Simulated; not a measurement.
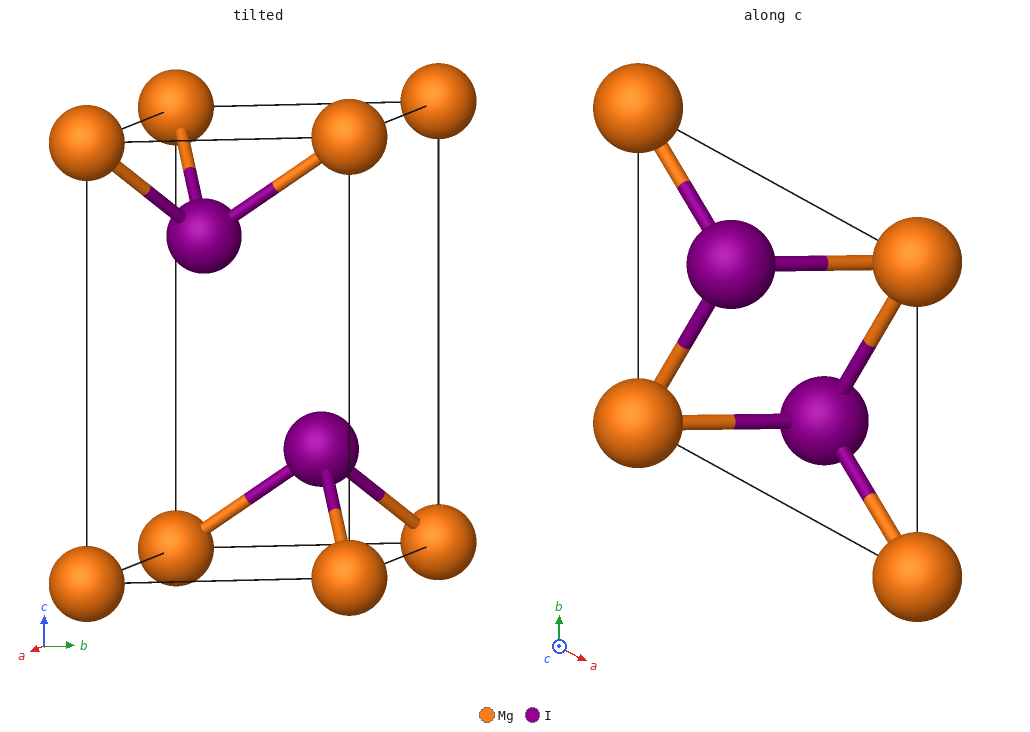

This ball-and-stick model is shown slightly off an axis and along the c axis. One unit cell is framed, with atoms on its boundary repeated.

MgI2, a = 4.158 Å, b = 4.110 Å, c = 6.873 Å, α = 90.00°, β = 90.00°, γ = 118.86°. Strictly the space group is P-1 (No. 2, within 0.01 Å). It is a distorted form of a primitive hexagonal structure, space group P-3m1 (No. 164) within 0.25 Å: cadmium iodide (CdI₂, 1T) type. The initial geometry was a structure type filled with these elements by a generator (whether the compound takes this form wasn't checked). The cell was then strained or its atoms displaced on purpose. A calculation with the program used it as input.

This one geometry was computed with an electronic-structure code (DFT, plane waves, PAW) at three levels of theory: HSE06, PBE and r2SCAN.

How does the band gap change with the level of theory?

Answer. PBE: a gap of 3.41 eV, indirect; r2SCAN: a gap of 4.02 eV, indirect; HSE06: a gap of 4.36 eV, indirect.

Collect the results in a table.

Answer.
| level | cutoff (eV) | k-mesh of the run's cell | gap (eV) | pressure (GPa) |
| --- | --- | --- | --- | --- |
| HSE06 | 420 | 6×6×4 | 4.36 | 0.4 |
| PBE | 420 | 12×12×4 | 3.41 | 1.1 |
| r2SCAN | 500 | 12×12×4 | 4.02 | 0.6 |

Gaps are taken on the k-mesh, the band path or extra points of each run.

Wall time of the runs with 3 atoms in the input: PBE single point, 6.1 s; r2SCAN single point, 11 s; HSE06 single point, 1.9 min. They ran on 4 threads (processor not recorded). Launch command: `dft run input.yaml --threads 4 --pin off --max-ram 3686MiB --backend cpu --events-out ev --progress --plain --runs-dir out`. The times give a sense of scale, and aren't a controlled comparison. The program was a development build.
